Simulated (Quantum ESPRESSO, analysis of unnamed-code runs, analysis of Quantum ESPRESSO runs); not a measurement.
**U centre (hydride ion on a halide site) in NaI: local vibrational mode against experiment (Quantum ESPRESSO)**

How near does this set-up come to the measured local vibrational mode? Subject: U centre (hydride ion on a halide site) in NaI. Set-up: LDA, GBRV 1.5 LDA, 32-site cell, LDA lattice, k: 2x2x2 shifted. The model is a cell of 32 host atoms with 1 I taken out and 1 H put in. The frequencies come from force constants among the defect atom and its neighbours, with the masses of the isotopes named. A local or semilocal functional is the cheapest first rung.

What was measured. Threefold local mode of H-: 426.8 cm⁻¹, by infrared absorption (4.2-77 K) (quoted in “Electronic Absorption and Internal and External Vibrational Data of Atomic and Molecular Ions Doped in Alkali Halide Crystals (NSRDS-NBS 52)”, 1974, S. C. Jain, A. V. R. Warrier, S. K. Agarwal, quoting earlier work (1969)). Threefold local mode of D-: 318.5 cm⁻¹, by infrared absorption (4.2-77 K) (quoted in “Electronic Absorption and Internal and External Vibrational Data of Atomic and Molecular Ions Doped in Alkali Halide Crystals (NSRDS-NBS 52)”, 1974, S. C. Jain, A. V. R. Warrier, S. K. Agarwal, quoting earlier work (1969)). The runs below try to reproduce this.

Program: Quantum ESPRESSO 7.5. Level of theory: Quantum ESPRESSO plane-wave DFT, LDA, GBRV 1.5 LDA potentials; relaxation of all atoms of a defect supercell. Results are calculated unless marked as measured.

## (1) Set-up

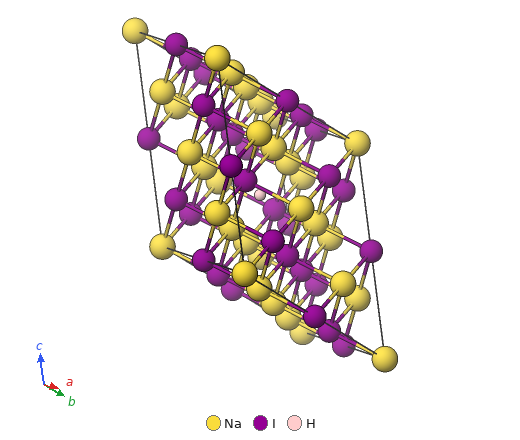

Start, viewed slightly off an axis; sodium yellow, iodine purple, hydrogen pink. Some periodic images of atoms are drawn too.

The cell holds 32 atoms: 16 Na, 15 I and 1 H. Its edges and angles: a = 10.848 Å, b = 10.848 Å, c = 10.848 Å, α = 109.5°, β = 109.5°, γ = 109.5°. It derives from NaI (space group Fm-3m). Nearest the centre at fractional (0.500, 0.500, 0.500): H27 at 0.00 Å, Na7 at 3.13 Å, Na10 at 3.13 Å, Na12 at 3.13 Å, Na6 at 3.13 Å, Na16 at 3.13 Å, Na15 at 3.13 Å, I22 at 4.43 Å.

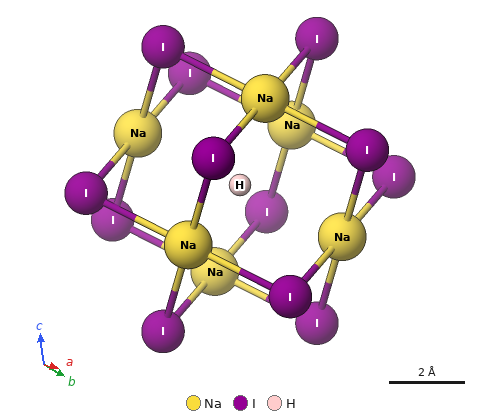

The atoms within 5 Å of the centre.

The host's primitive cell comes from a first run (Quantum ESPRESSO plane-wave DFT, LDA, GBRV 1.5 LDA potentials; relaxation of cell and atoms of a defect-free cell): vectors of 4.429, 4.429 and 4.429 Å. That is 30.71 Å³ an atom, 9.4 % under the diffraction cell's volume. The supercell is built on it.

## (2) Relaxation, charge 0

Every later number rests on the structure around the defect, so the atoms are relaxed at the host's lattice first.

The input, pw.in:

```
&CONTROL
  calculation = 'relax'
  prefix = 'pwscf'
  outdir = './tmp'
  pseudo_dir = './pseudo'
  tprnfor = .true.
  disk_io = 'low'
  nstep = 70
  forc_conv_thr = 0.00039
  etot_conv_thr = 0.0001
/
&SYSTEM
  ibrav = 0
  nat = 32
  ntyp = 3
  ecutwfc = 45
  ecutrho = 360
  nbnd = 129
  occupations = 'smearing'
  smearing = 'fd'
  degauss = 0.00073499
/
&ELECTRONS
  conv_thr = 3d-08
  electron_maxstep = 100
  mixing_beta = 0.5
/
&IONS
  ion_dynamics = 'bfgs'
/
ATOMIC_SPECIES
Na    22.9898 na_lda_v1.5.uspp.F.UPF
I    126.9045 i_lda_v1.uspp.F.UPF
H      1.0080 h_lda_v1.4.uspp.F.UPF
CELL_PARAMETERS angstrom
  -6.2633362693    6.2633362693    6.2633362693
   6.2633362693   -6.2633362693    6.2633362693
   6.2633362693    6.2633362693   -6.2633362693
ATOMIC_POSITIONS crystal
Na     0.0000000000    0.0000000000    0.0000000000
Na     0.0000000000    0.2500000000    0.7500000000
Na     0.0000000000    0.5000000000    0.5000000000
Na     0.0000000000    0.7500000000    0.2500000000
Na     0.2500000000    0.0000000000    0.7500000000
Na     0.2500000000    0.2500000000    0.5000000000
Na     0.2500000000    0.5000000000    0.2500000000
Na     0.2500000000    0.7500000000    0.0000000000
Na     0.5000000000    0.0000000000    0.5000000000
Na     0.5000000000    0.2500000000    0.2500000000
Na     0.5000000000    0.5000000000    0.0000000000
Na     0.5000000000    0.7500000000    0.7500000000
Na     0.7500000000    0.0000000000    0.2500000000
Na     0.7500000000    0.2500000000    0.0000000000
Na     0.7500000000    0.5000000000    0.7500000000
Na     0.7500000000    0.7500000000    0.5000000000
I      0.0000000000    0.0000000000    0.5000000000
I      0.0000000000    0.2500000000    0.2500000000
I      0.0000000000    0.5000000000    0.0000000000
I      0.0000000000    0.7500000000    0.7500000000
I      0.2500000000    0.0000000000    0.2500000000
I      0.2500000000    0.2500000000    0.0000000000
I      0.2500000000    0.5000000000    0.7500000000
I      0.2500000000    0.7500000000    0.5000000000
I      0.5000000000    0.0000000000    0.0000000000
I      0.5000000000    0.2500000000    0.7500000000
H      0.5000000000    0.5000000000    0.5000000000
I      0.5000000000    0.7500000000    0.2500000000
I      0.7500000000    0.0000000000    0.7500000000
I      0.7500000000    0.2500000000    0.5000000000
I      0.7500000000    0.5000000000    0.2500000000
I      0.7500000000    0.7500000000    0.0000000000
K_POINTS automatic
2 2 2 1 1 1
```

Command:

```bash
$ OMP_NUM_THREADS=1 mpirun -n 4 pw.x -nk 2 -in pw.in > pw.out
```

Output:

```text
This program is part of the open-source Quantum ESPRESSO suite
     for quantum simulation of materials; please cite
         "P. Giannozzi et al., J. Phys.:Condens. Matter 21 395502 (2009);
         "P. Giannozzi et al., J. Phys.:Condens. Matter 29 465901 (2017);
         "P. Giannozzi et al., J. Chem. Phys. 152 154105 (2020);
          URL
     in publications or presentations arising from this work. More details at

     Message from routine setup:
     using ibrav=0 with symmetry is DISCOURAGED, use correct ibrav instead

     K-points division:     npool     =       2
     Subspace diagonalization in iterative solution of the eigenvalue problem:
     a serial algorithm will be used

     --------------------
     sticks:   dense  smooth     PW     G-vecs:    dense   smooth      PW
     Min        5671    2838    755               382529   135317   18678
     Max        5672    2839    756               382530   135318   18681
     Sum       11343    5677   1511               765059   270635   37359

     Using Slab Decomposition

     bravais-lattice index     =            0
     lattice parameter (alat)  =      20.5005  a.u.
     unit-cell volume          =    6632.4469 (a.u.)^3
     number of atoms/cell      =           32
     number of atomic types    =            3
     number of electrons       =       250.00
     number of Kohn-Sham states=          129
     kinetic-energy cutoff     =      45.0000  Ry
     charge density cutoff     =     360.0000  Ry
     scf convergence threshold =      3.0E-08
     mixing beta               =       0.5000
     number of iterations used =            8  plain     mixing
     energy convergence thresh.=      1.0E-04
     force convergence thresh. =      3.9E-04
     Exchange-correlation=  SLA  PZ   NOGX NOGC
                           (   1   1   0   0   0   0   0)
     nstep                     =           70

     celldm(1)=  20.500536  celldm(2)=   0.000000  celldm(3)=   0.000000
     celldm(4)=   0.000000  celldm(5)=   0.000000  celldm(6)=   0.000000

     crystal axes: (cart. coord. in units of alat)
               a(1) = (  -0.577350   0.577350   0.577350 )
               a(2) = (   0.577350  -0.577350   0.577350 )
               a(3) = (   0.577350   0.577350  -0.577350 )

     reciprocal axes: (cart. coord. in units 2 pi/alat)
               b(1) = ( -0.000000  0.866025  0.866025 )
               b(2) = (  0.866025 -0.000000  0.866025 )
               b(3) = (  0.866025  0.866025  0.000000 )

     PseudoPot. # 1 for Na read from file:
     na_lda_v1.5.uspp.F.UPF
     Pseudo is Ultrasoft, Zval =  9.0
     Generated by new atomic code, or converted to UPF format
     Using radial grid of  819 points,  5 beta functions with:
                l(1) =   0
                l(2) =   0
                l(3) =   1
                l(4) =   1
                l(5) =   2
     Q(r) pseudized with  8 coefficients,  rinner =    1.250   1.250   1.250
                                                       1.250   1.250

     PseudoPot. # 2 for I  read from file:
     i_lda_v1.uspp.F.UPF
     Pseudo is Ultrasoft + core correction, Zval =  7.0
     Generated by new atomic code, or converted to UPF format
     Using radial grid of  893 points,  6 beta functions with:
                l(1) =   0
                l(2) =   0
                l(3) =   1
                l(4) =   1
                l(5) =   2
                l(6) =   2
     Q(r) pseudized with  8 coefficients,  rinner =    1.500   1.500   1.500
                                                       1.500   1.500

     PseudoPot. # 3 for H  read from file:
     h_lda_v1.4.uspp.F.UPF
     Pseudo is Ultrasoft, Zval =  1.0
     Generated by new atomic code, or converted to UPF format
     Using radial grid of  615 points,  2 beta functions with:
                l(1) =   0
                l(2) =   0
     Q(r) pseudized with  8 coefficients,  rinner =    0.700

     atomic species   valence    mass     pseudopotential
     Na                9.00    22.98980     Na( 1.00)
     I                 7.00   126.90450     I ( 1.00)
     H                 1.00     1.00800     H ( 1.00)

     48 Sym. Ops., with inversion, found (36 have fractional translation)

   Cartesian axes

     site n.     atom                  positions (alat units)
         1        Na     tau(   1) = (   0.0000000   0.0000000   0.0000000  )
         2        Na     tau(   2) = (   0.5773503   0.2886751  -0.2886751  )
         3        Na     tau(   3) = (   0.5773503   0.0000000   0.0000000  )
         4        Na     tau(   4) = (   0.5773503  -0.2886751   0.2886751  )
         5        Na     tau(   5) = (   0.2886751   0.5773503  -0.2886751  )
         6        Na     tau(   6) = (   0.2886751   0.2886751   0.0000000  )
         7        Na     tau(   7) = (   0.2886751   0.0000000   0.2886751  )
         8        Na     tau(   8) = (   0.2886751  -0.2886751   0.5773503  )
         9        Na     tau(   9) = (   0.0000000   0.5773503   0.0000000  )
        10        Na     tau(  10) = (   0.0000000   0.2886751   0.2886751  )
        11        Na     tau(  11) = (   0.0000000   0.0000000   0.5773503  )
        12        Na     tau(  12) = (   0.5773503   0.2886751   0.2886751  )
        13        Na     tau(  13) = (  -0.2886751   0.5773503   0.2886751  )
        14        Na     tau(  14) = (  -0.2886751   0.2886751   0.5773503  )
        15        Na     tau(  15) = (   0.2886751   0.5773503   0.2886751  )
        16        Na     tau(  16) = (   0.2886751   0.2886751   0.5773503  )
        17        I      tau(  17) = (   0.2886751   0.2886751  -0.2886751  )
        18        I      tau(  18) = (   0.2886751   0.0000000   0.0000000  )
        19        I      tau(  19) = (   0.2886751  -0.2886751   0.2886751  )
        20        I      tau(  20) = (   0.8660254   0.0000000   0.0000000  )
        21        I      tau(  21) = (   0.0000000   0.2886751   0.0000000  )
        22        I      tau(  22) = (   0.0000000   0.0000000   0.2886751  )
        23        I      tau(  23) = (   0.5773503   0.2886751   0.0000000  )
        24        I      tau(  24) = (   0.5773503   0.0000000   0.2886751  )
        25        I      tau(  25) = (  -0.2886751   0.2886751   0.2886751  )
        26        I      tau(  26) = (   0.2886751   0.5773503   0.0000000  )
        27        H      tau(  27) = (   0.2886751   0.2886751   0.2886751  )
        28        I      tau(  28) = (   0.2886751   0.0000000   0.5773503  )
        29        I      tau(  29) = (   0.0000000   0.8660254   0.0000000  )
[...]
Davidson diagonalization with overlap
     ethr =  1.51E-09,  avg # of iterations =  4.0

     total energy              =   -2496.39465231 Ry
     estimated scf accuracy    <       0.00000256 Ry

     iteration #  2     ecut=    45.00 Ry     beta= 0.50
     Davidson diagonalization with overlap
     ethr =  1.02E-09,  avg # of iterations =  4.5

     total energy              =   -2496.39465287 Ry
     estimated scf accuracy    <       0.00000051 Ry

[... 72 further cycles ...]
     iteration #  5     ecut=    45.00 Ry     beta= 0.50
     Davidson diagonalization with overlap
     ethr =  2.50E-11,  avg # of iterations =  2.0

     total energy              =   -2496.41142146 Ry
     estimated scf accuracy    <          4.9E-10 Ry

     iteration #  6     ecut=    45.00 Ry     beta= 0.50
     Davidson diagonalization with overlap
     ethr =  1.95E-13,  avg # of iterations =  5.5

     total energy              =   -2496.41142146 Ry
     estimated scf accuracy    <          1.1E-09 Ry

     iteration #  7     ecut=    45.00 Ry     beta= 0.50
     Davidson diagonalization with overlap
     ethr =  1.95E-13,  avg # of iterations =  3.0

     End of self-consistent calculation

          k = 0.4330 0.4330 0.4330 ( 33756 PWs)   bands (ev):

[...]
6.9821

          k = 0.0000 0.0000 0.4330 ( 33825 PWs)   bands (ev):

[...]
6.7780

     the Fermi energy is     3.6361 ev

!    total energy              =   -2496.41142146 Ry
     estimated scf accuracy    <          4.6E-12 Ry
     smearing contrib. (-TS)   =       0.00000000 Ry
     internal energy E=F+TS    =   -2496.41142146 Ry

     The total energy is F=E-TS. E is the sum of the following terms:
     one-electron contribution =   -1334.66599595 Ry
     hartree contribution      =     734.62211669 Ry
     xc contribution           =    -936.66269171 Ry
     ewald contribution        =    -959.70485049 Ry

     convergence has been achieved in   7 iterations

     Forces acting on atoms (cartesian axes, Ry/au):

[...]
Total force =     0.002497     Total SCF correction =     0.000003
     Energy error            =      8.9E-05 Ry
     Gradient error          =      5.0E-04 Ry/Bohr

     number of scf cycles    =  15
     number of bfgs steps    =  14

     energy             old  =   -2496.4113328167 Ry
     energy             new  =   -2496.4114214600 Ry

     CASE: energy            _new < energy            _old

     new trust radius        =       0.0114851346 bohr
     new conv_thr            =       0.0000000003 Ry

ATOMIC_POSITIONS (crystal)
[...]
NEW-OLD atomic charge density approx. for the potential

     Check: negative core charge=   -0.000001

     Self-consistent Calculation

     iteration #  1     ecut=    45.00 Ry     beta= 0.50
     Davidson diagonalization with overlap
     ethr =  1.00E-06,  avg # of iterations =  3.0

     Threshold (ethr) on eigenvalues was too large:
     Diagonalizing with lowered threshold

     Davidson diagonalization with overlap
     ethr =  9.25E-09,  avg # of iterations =  5.0

     total energy              =   -2496.41145849 Ry
     estimated scf accuracy    <       0.00004794 Ry

     iteration #  2     ecut=    45.00 Ry     beta= 0.50
     Davidson diagonalization with overlap
     ethr =  1.92E-08,  avg # of iterations =  2.0

     total energy              =   -2496.41147295 Ry
     estimated scf accuracy    <       0.00001372 Ry

     iteration #  3     ecut=    45.00 Ry     beta= 0.50
     Davidson diagonalization with overlap
     ethr =  5.49E-09,  avg # of iterations =  2.0

     total energy              =   -2496.41147540 Ry
     estimated scf accuracy    <       0.00000023 Ry

     iteration #  4     ecut=    45.00 Ry     beta= 0.50
     Davidson diagonalization with overlap
     ethr =  9.23E-11,  avg # of iterations =  4.0

     total energy              =   -2496.41147546 Ry
     estimated scf accuracy    <       0.00000016 Ry

     iteration #  5     ecut=    45.00 Ry     beta= 0.50
     Davidson diagonalization with overlap
     ethr =  6.36E-11,  avg # of iterations =  2.0

     total energy              =   -2496.41147549 Ry
     estimated scf accuracy    <          1.5E-09 Ry

     iteration #  6     ecut=    45.00 Ry     beta= 0.50
     Davidson diagonalization with overlap
     ethr =  5.85E-13,  avg # of iterations =  5.5

     total energy              =   -2496.41147549 Ry
     estimated scf accuracy    <          2.2E-09 Ry

     iteration #  7     ecut=    45.00 Ry     beta= 0.50
     Davidson diagonalization with overlap
     ethr =  5.85E-13,  avg # of iterations =  3.0

     End of self-consistent calculation

          k = 0.4330 0.4330 0.4330 ( 33756 PWs)   bands (ev):

[...]
6.9762

          k = 0.0000 0.0000 0.4330 ( 33825 PWs)   bands (ev):

[...]
-9.3355  -9.1682  -9.1682  -9.0984  -9.0893  -9.0584  -9.0580  -9.0580
    -9.0046  -8.9734  -8.9734  -8.9453  -8.7802  -8.7693  -8.7512  -0.4575
    -0.3898  -0.2792  -0.2792  -0.0898  -0.0869  -0.0869   0.0087   0.0087
     0.0165   0.0742   0.2787   0.3218   0.3487   0.3801   0.3801   0.4178
     0.5718   0.5718   0.8618   0.8618   0.9120   1.0639   1.1604   1.2114
     1.2114   1.2364   1.2390   1.2570   1.2587   1.2587   1.2833   1.3202
     1.3535   1.3535   1.5038   1.5038   1.5741   1.5798   1.6521   1.6521
     1.6674   1.6787   1.8627   1.8627   2.2041   6.1809   6.7321   6.7342
     6.7765

     the Fermi energy is     3.6311 ev

!    total energy              =   -2496.41147549 Ry
     estimated scf accuracy    <          4.3E-11 Ry
     smearing contrib. (-TS)   =       0.00000000 Ry
     internal energy E=F+TS    =   -2496.41147549 Ry

     The total energy is F=E-TS. E is the sum of the following terms:
     one-electron contribution =   -1334.71211765 Ry
     hartree contribution      =     734.64464686 Ry
     xc contribution           =    -936.66335624 Ry
     ewald contribution        =    -959.68064846 Ry

     convergence has been achieved in   7 iterations

     Forces acting on atoms (cartesian axes, Ry/au):

[...]
atom   25 type  2   force =     0.00000000   -0.00000000   -0.00000000
     atom   26 type  2   force =    -0.00000000   -0.00005232    0.00005232
     atom   27 type  3   force =     0.00000000   -0.00000000    0.00000000
     atom   28 type  2   force =    -0.00000000    0.00005232   -0.00005232
     atom   29 type  2   force =    -0.00005232    0.00000000   -0.00005232
     atom   30 type  2   force =     0.00005232   -0.00005232   -0.00000000
     atom   31 type  2   force =     0.00005232    0.00000000   -0.00005232
     atom   32 type  2   force =    -0.00005232   -0.00005232   -0.00000000

     Total force =     0.000260     Total SCF correction =     0.000010
     Energy error            =      5.4E-05 Ry
     Gradient error          =      5.2E-05 Ry/Bohr

     bfgs converged in  16 scf cycles and  15 bfgs steps
     (criteria: energy <  1.0E-04 Ry, force <  3.9E-04 Ry/Bohr)

     End of BFGS Geometry Optimization

     Final energy             =   -2496.4114754874 Ry

     File ./tmp/pwscf.bfgs deleted, as requested
Begin final coordinates

ATOMIC_POSITIONS (crystal)
[...]
I                0.5000000000        0.0000000000       -0.0000000000
I                0.5000000000        0.2522691140        0.7477308860
H                0.5000000000        0.5000000000        0.5000000000
I                0.5000000000        0.7477308860        0.2522691140
I                0.7477308860       -0.0045382281        0.7477308860
I                0.7477308860        0.2522691140        0.5000000000
I                0.7477308860        0.5000000000        0.2522691140
I                0.7477308860        0.7477308860       -0.0045382281
End final coordinates

=------------------------------------------------------------------------------=
   JOB DONE.
=------------------------------------------------------------------------------=
```

It took 26 min on 4 MPI ranks of Arm Neoverse V1, shared host; peak memory 3.9 GiB; 1.7 h of CPU time.

(Part 1 of 2 ends here.)

[Logs are printed without paths, hosts, clocks, repeated set-up lines and the standing remarks that a program may print on its own settings, such as how far it seeks lower states.]

[Hosts, paths, dates, database ids (printed as entryN), source tags and the programs' standing remarks are cut or masked in the printed files.]

[For some hosts the program warned that the k-mesh of the response run may be too coarse for force constants and the static dielectric constant; such warnings are not shown here.]
